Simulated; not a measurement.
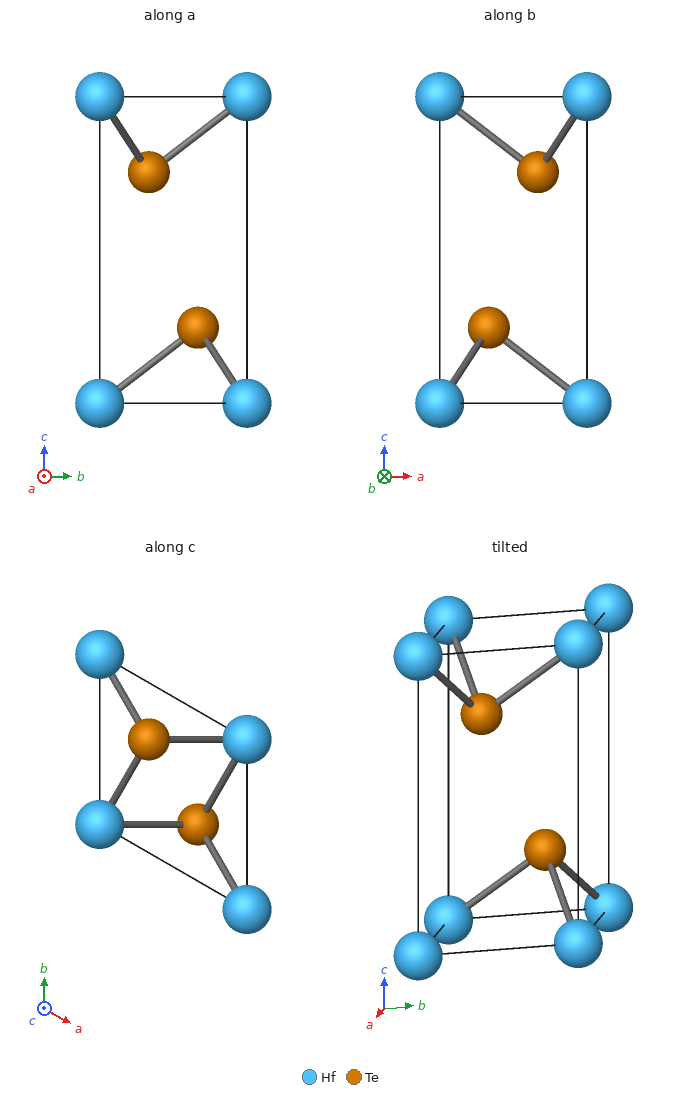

View along the a axis, along the b axis, along the c axis and slightly off an axis, drawn as a ball-and-stick model. The lines enclose the conventional unit cell; boundary atoms appear with their images.

Lattice parameters: a = 3.981 Å, b = 3.981 Å, c = 7.178 Å, α = 90.00°, β = 90.00°, γ = 120.00°. Put a along x and b in the xy plane.

Question: Convert the drawing into a POSCAR file, with free fractional coordinates to two decimals.

Answer:
```
Hf Te
1.0
     3.981    0.000    0.000
    -1.990    3.447    0.000
     0.000    0.000    7.178
Hf Te
1 2
Direct
  0.00 0.00 0.00
  0.3333 0.6667 0.25
  0.6667 0.3333 0.75
```

Origin of the cell: a structure type filled with these elements by a generator (whether the compound takes this form wasn't checked). The geometry was optimised with the program, DFT, PBE, PAW with the program's default frozen-core files, scalar-relativistic.

The run behind this (3 atoms in its input) took 61 s of wall time on one thread (processor not recorded). The program was a development build.
